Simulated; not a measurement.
```
CELL_PARAMETERS angstrom
5.56647 0.00000 0.00000
0.00000 5.56647 0.00000
0.00000 0.00000 5.56647
ATOMIC_POSITIONS crystal
Ga 0.50000 0.00000 0.00000
P 0.76022 0.23978 0.23978
Ga 0.00000 0.50000 0.00000
P 0.23978 0.76022 0.23978
Ga 0.00000 0.00000 0.50000
P 0.23978 0.23978 0.76022
In 0.50000 0.50000 0.50000
P 0.76022 0.76022 0.76022
```

Space group P-43m; started from the ordered alloy on zincblende lattice prototype, which need not be the ambient phase; computed pressure about 2 GPa in this cell.

Level of theory: DFT, PBE, plane waves, PAW.

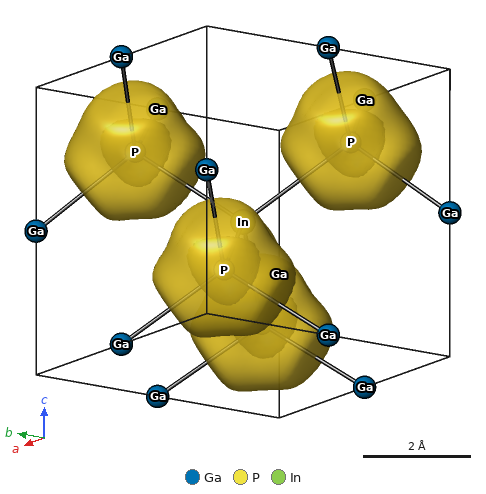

InGa₃P₄. Isosurface of the electron localisation function at 0.65 (yellow), seen at an oblique angle. Only the valence region is drawn (cores and ρ < 0.01 e/Å³ removed). Sticks mark near contacts.

Where are the electrons localised?

Answer. The ELF exceeds this value in four regions on P in which the atom's valence shell and bonds are merged, counted in one cell of 8 atoms. Regions shared between cells count once.

Values along some short contacts:
Ga–P (2.38 Å): the ELF peaks at about 0.90 in the valence shell of P, 0.9 Å from its nucleus, and is about 0.75 at the midpoint. In–P (2.51 Å): the ELF peaks at about 0.90 in the valence shell of P, 0.8 Å from its nucleus, and is about 0.55 at the midpoint.

Does the calculation make it a metal, or give it a gap?

Answer. It is gapped, with a Kohn–Sham gap of 1.2 eV at the computed k-points (the band edges may lie off the mesh, which would make the gap smaller).

Timing: the PBE band structure behind this (8 atoms in its input) took 13 s of wall time on 4 threads of Arm Neoverse V1, with a peak memory of 0.62 GiB. The command was `dft run input.yaml --threads 4 --pin off --max-ram 6451MiB --backend cpu --events-out ev --progress --plain --runs-dir out`. The host was shared, so the time is rough. The program was a development build.
